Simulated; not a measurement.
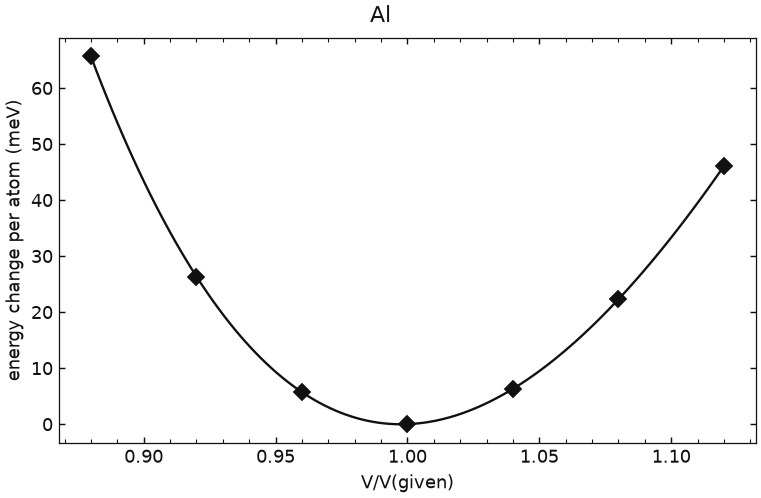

Plotted: energy change per atom against V/V(given) for Al, space group Im-3m (No. 229).

Cell as given: a = 2.784 Å, b = 2.784 Å, c = 2.784 Å, α = 109.47°, β = 109.47°, γ = 109.47°; 1 atom.

Method: plane-wave DFT, scalar-relativistic PAW made under PBE with cores redone for the functional, no dispersion; the given relaxed cell is scaled uniformly, energy at zero smearing counts from the unscaled cell, pressure at the given Fermi-Dirac smearing is positive in compression. Level: PBEsol, no spin polarisation.

```csv
setting,value
wave cutoff,420 eV
smearing width,0.1 eV
k mesh,15×15×15
```

V(given) is 16.60 Å³/atom.

This calculation gives: equilibrium volume 16.56 Å³/atom and bulk modulus 73.0 GPa.

Now the level changes from PBEsol to RPBE, each curve being scaled from that level's own relaxed cell. What happens?

The equilibrium volume rises from 16.56 to 17.23 Å³/atom (+4.0 %) and the bulk modulus falls from 73.0 to 66.7 GPa (−8.6 %).

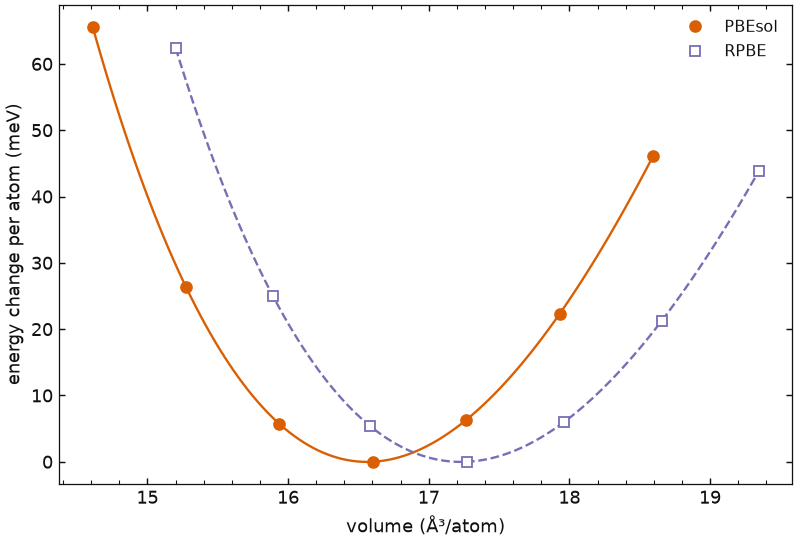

The two results together.

V0 and the bulk modulus come from third-order Birch–Murnaghan fits.

Wall-clock times: RPBE equation of state (7 runs), 0.43 to 0.6 s each on 2 threads (processor not recorded); PBEsol equation of state (7 runs), 0.55 to 0.75 s each on 2 threads of Arm Neoverse V1. This isn't a like-for-like benchmark. Some hosts were shared, so the times are rough. The program was a development build.
